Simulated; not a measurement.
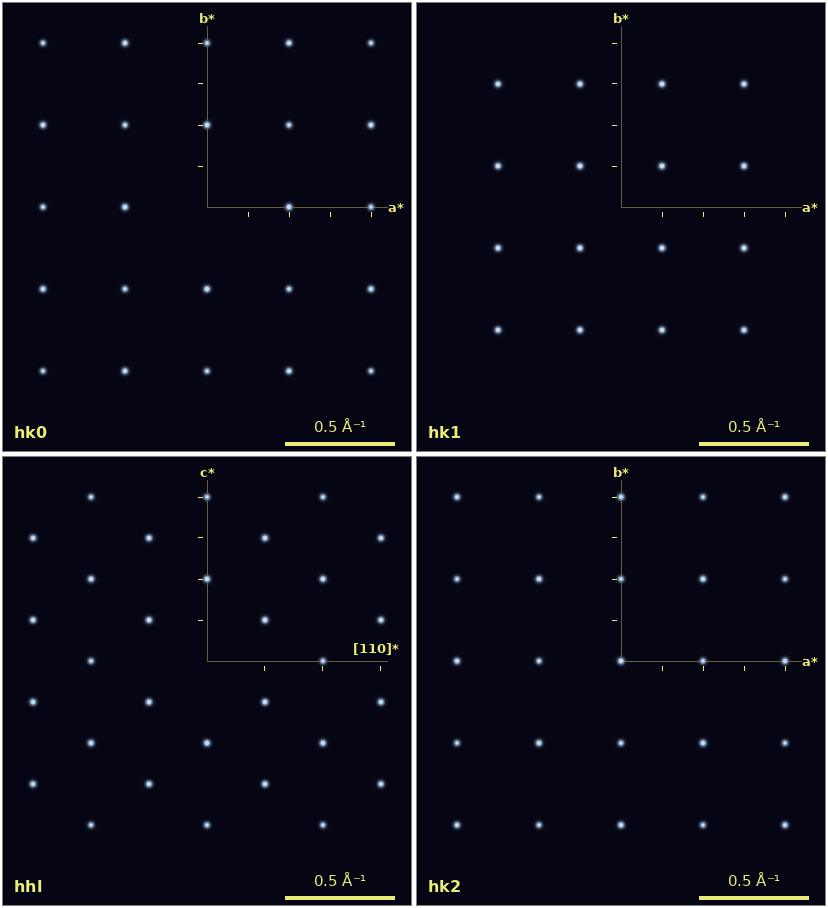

Four undistorted layers of reciprocal space, calculated for a single crystal (neutrons, kinematic |F|², B = 0.5 Å²). Tick marks count the reciprocal lattice steps of the conventional cell along each axis.

What cell do the layers give?

a* = 0.188, b* = 0.188, c* = 0.188 Å⁻¹; the cell is cubic with a = 5.31 Å.

List the systematic absences.

Reflections are present only under these conditions. hkl: h + k = 2n, h + l = 2n; hk0: h = 2n, k = 2n; hhl: h + l = 2n; h00: h = 2n. The lattice is face-centred (F).

Which space groups fit?

The intensities have Laue symmetry m-3m (the hk0 layer shows 4mm, hk1 shows 4mm). With these conditions the candidates are F432 (No. 209), F-43m (No. 216), Fm-3m (No. 225). Diffraction geometry alone does not choose among them; the structure has Fm-3m. The compound is PrH3. Structure: the input geometry of an electronic-structure calculation (not necessarily at equilibrium); the starting structure was generated, so it need not be a known form of this composition.

Time and hardware: the calculation behind this (4 atoms in its input, 2 SCF iterations) took 6.7 s (wall time) on 4 threads (processor not recorded). The program was a development build.
